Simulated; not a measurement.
System: KBrF4.

Input

```
crystal:
  lattice:
    - [-3.1979718781, 3.1979718781, 2.9455386418]
    - [3.1979718781, -3.1979718781, 2.9455386418]
    - [3.1979718781, 3.1979718781, -2.9455386418]
  atoms:
    - { symbol: K, position: [0.0, 0.0, 0.0] }
    - { symbol: Br, position: [0.75, 0.25, 0.5] }
    - { symbol: F, position: [-0.0385887877, 0.4614073328, 0.9228158356] }
    - { symbol: F, position: [0.5385914972, 0.0385953766, 0.0771841644] }
    - { symbol: F, position: [0.9614046234, 1.0385887877, 0.4999961205] }
    - { symbol: F, position: [0.5385926672, 0.4614085028, 0.5000038795] }
kpoints:
  mp_grid: { grid: [6, 6, 6] }
  band_path:
    path:
      - [0.0, 0.0, 0.0]
      - [0.0, 0.0, 0.5]
      - [-0.5, 0.5, 0.5]
      - [0.4620899926, 0.4620899926, -0.4620899926]
      - [-0.4620899926, 0.5379100074, 0.4620899926]
      - [0.25, 0.25, 0.25]
      - [0.0, 0.5, 0.0]
    npoints: 1
hamiltonian:
  xc: r2scan
  dispersion: rvv10
scf:
  occupations: { method: fermi_dirac, width: 0.03 }
  n_extra_bands: 5
output:
  forces: true
  stress: true
  eigenvalues: true
  write_density: true
  write_potential: true
  elf: true
  volumetric_format: npy
```

Launched as:

```sh
dft run input.yaml --threads 2 --pin off --max-ram 2211MiB --backend cpu --events-out ev --progress --plain --runs-dir out
```

Below, planes, directions and counts refer to the conventional cell (a = 6.40 Å, b = 6.40 Å, c = 5.89 Å, α = 90.00°, β = 90.00°, γ = 90.00°).

Space group I-4m2; a structure from a database of computed crystals, not necessarily the ambient phase; started from the InPS4-82 prototype, which need not be the ambient phase.

Theory: DFT, r2SCAN+rVV10, plane waves, PAW.

Question: What can the converged valence pseudo-density and electron localisation function tell about the bonding?

Answer: Br–F (1.91 Å): ρ is about 0.86 e/Å³ halfway; the ELF peaks at about 0.75 in the valence shell of F, 0.5 Å from its nucleus, and drops to about 0.50 between the two atoms.

Question: Metal or insulator at this level of theory?

Answer: It is gapped, with a Kohn–Sham gap of 4.1 eV on the k-point mesh, an upper bound to the gap of this method.

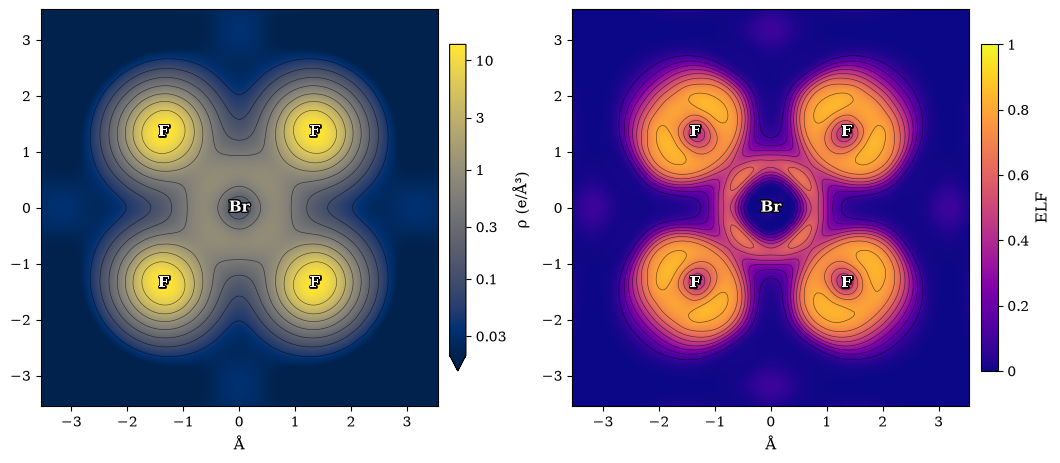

Computed valence pseudo-density and electron localisation function on the (001) plane of the conventional cell, in this order. 

Core electrons are frozen (PAW), and the valence fields are smoothed inside the atomic spheres.

The r2SCAN+rVV10 single point behind this (6 atoms in its input) took 17 s (wall time) on 2 threads of Arm Neoverse V2, with a peak memory of 0.75 GiB. The host was shared, and the program was a development build.
